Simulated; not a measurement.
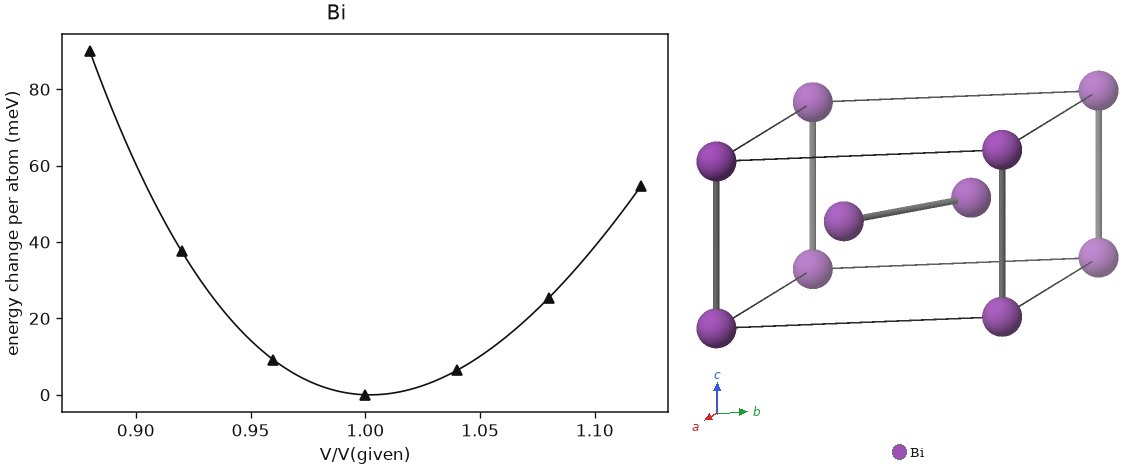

Plotted: energy change per atom against V/V(given) for Bi, space group P6/mmm (No. 191). The conventional cell is drawn beside the plot.

Structure:
```yaml
crystal:
  lattice:
    - [5.77436, 0.00000, 0.00000]
    - [-2.88718, 5.00075, 0.00000]
    - [0.00000, 0.00000, 3.39564]
  atoms:
    - { symbol: Bi, position: [0.00000, 0.00000, 0.00000] }
    - { symbol: Bi, position: [0.33333, 0.66667, 0.50000] }
    - { symbol: Bi, position: [0.66667, 0.33333, 0.50000] }
```

How it was computed, with an electronic-structure code: plane-wave DFT, scalar-relativistic PAW made under PBE with cores redone for the functional, no dispersion; the given relaxed cell is scaled uniformly, energy at zero smearing counts from the unscaled cell, pressure at the given Fermi-Dirac smearing is positive in compression. Level: revPBE, no spin polarisation.

wave cutoff 420 eV; smearing width 0.1 eV; k mesh 7×7×11.

V(given) is 32.68 Å³/atom.

From this curve and the settings, what does the calculation give for the pressure at the same points?

The pressure falls from 8.19 GPa at V/V(given) 0.88 to −4.07 GPa at 1.12, and changes sign near 1.00.

```json
{"V/V(given)": "0.88", "pressure (GPa)": "8.19"}
{"V/V(given)": "0.92", "pressure (GPa)": "4.88"}
{"V/V(given)": "0.96", "pressure (GPa)": "2.23"}
{"V/V(given)": "1.00", "pressure (GPa)": "0.11"}
{"V/V(given)": "1.04", "pressure (GPa)": "-1.60"}
{"V/V(given)": "1.08", "pressure (GPa)": "-2.97"}
{"V/V(given)": "1.12", "pressure (GPa)": "-4.07"}
```

Time and hardware: 7 timed runs behind this (revPBE equation of state; inputs of 3 atoms) needed 1.3 to 2.4 s of wall time each (median 1.8 s), on 2 threads of Intel Xeon 6975P-C (Granite Rapids). The hosts were shared, and the program was a development build.
